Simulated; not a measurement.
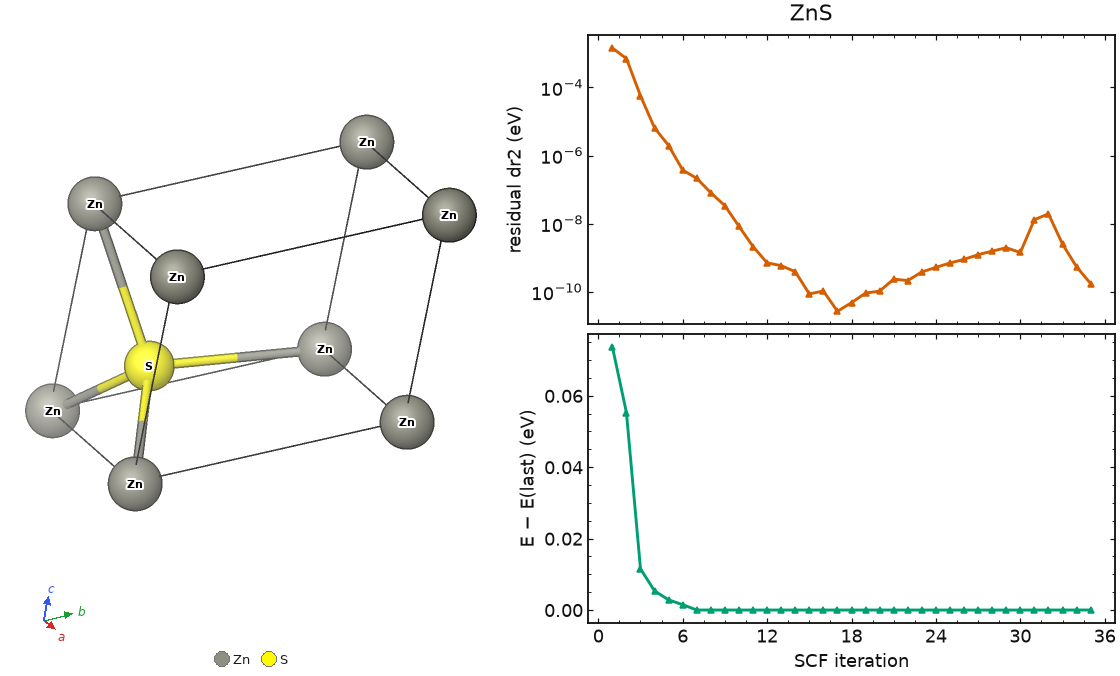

Beside the plot: the structure.

The plot shows the SCF iterations of a calculation: density residual dr2, Harris–Foulkes energy less its last value. The run starts from the density of an earlier run.

Program: an electronic-structure code.

```
crystal:
  lattice:
    - [0.008924, 2.698129, 2.652938]
    - [2.681281, -0.010683, 2.672545]
    - [2.66858, 2.705035, 0.002018]
  atoms:
    - { symbol: Zn, position: [0.998236, 0.012292, 0.989073], spin: 0.5 }
    - { symbol: S, position: [0.287163, 0.241362, 0.239204], spin: 0.5 }
kpoints:
  mp_grid: { grid: [6, 6, 6], shift: [0.5, 0.0, 0.0] }
magnetization:
  spin_polarized: true
scf:
  occupations: { method: fermi_dirac, width: 0.0542 }
  lower_state_search: "off"
  max_iter: 200
hamiltonian:
  pseudopotentials: { kind: paw }
  xc: r2scan
basis:
  ecutwfc: 500
  fft_grid_basis: typed
total_charge: 1.0
output:
  forces: true
  stress: true
  eigenvalues: true
  bader: true
  populations: true
  elf: true
  write_potential: true
  volumetric_format: npy
  dos:
    e_range: [-12, 8]
    de: 0.05
    projected: { site_lists: { S: [S], Zn: [Zn] } }
checkpoint:
  read: saved_state
```

**How did this run end?**

It converged, after 35 iterations. The residual falls unevenly and jumps up by a factor of two or more twice on the way down. The program keeps the magnetisation out of the quasi-Newton mixer until iteration 29 and then restarts the mixer with it. The program put off closing at iteration 31, as the moment had not settled.

**What is the residual at the start and at the end?**

It starts near 10⁻³ and ends near 2 × 10⁻¹⁰ eV.

Timing: the run behind this (2 atoms in its input) took 3.7 min of wall time on one thread (processor not recorded). The program was a development build.
